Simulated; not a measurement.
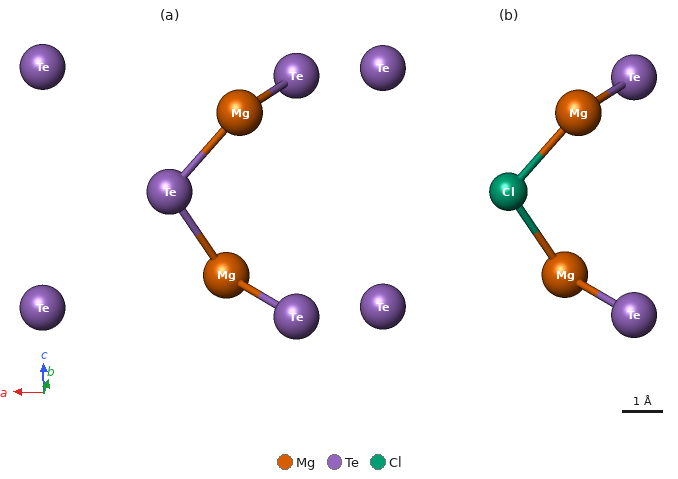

Left: perfect MgTe. Right: the same region with one point defect, after relaxing the atoms in a supercell of 64 sites. Style: ball-and-stick. Shown: the atoms within 4.6 Å of one point, in a slice 3.4 Å thick across the line of sight, from a free direction.

The calculation used an electronic-structure code, DFT, PBEsol, PAW, plane waves. (plane-wave cutoff 420 eV; k-point mesh 1 × 1 × 1; mesh shifted by (0.25, 0.25, 0.25); no spin polarisation) Fermi-Dirac smearing of 0.01 eV. A uniform background neutralises the charged cell. The axes drawn are those of the host's conventional cell.

Which defect is it?

Answer. A tellurium atom is replaced by chlorine.

The charge state of the cell is +1.

What does the relaxation do around it?

Answer. In the host the Te atom has 4 Mg at 2.79 Å; the Cl atom ends with 4 Mg at 2.77 to 2.78 Å. Of the host's atoms, a tellurium atom moves furthest from its site, by 0.05 Å.

Limits of the set-up: the cell is charged, on a uniform background, and energies carry no finite-size correction.

Run time: the run behind this (64 atoms in its input, 2 SCF iterations) took 7.8 s of wall time on one NVIDIA GB200 GPU, with 8 threads of Arm Neoverse V2. The machine was shared, so the time is rough. The program was a development build.
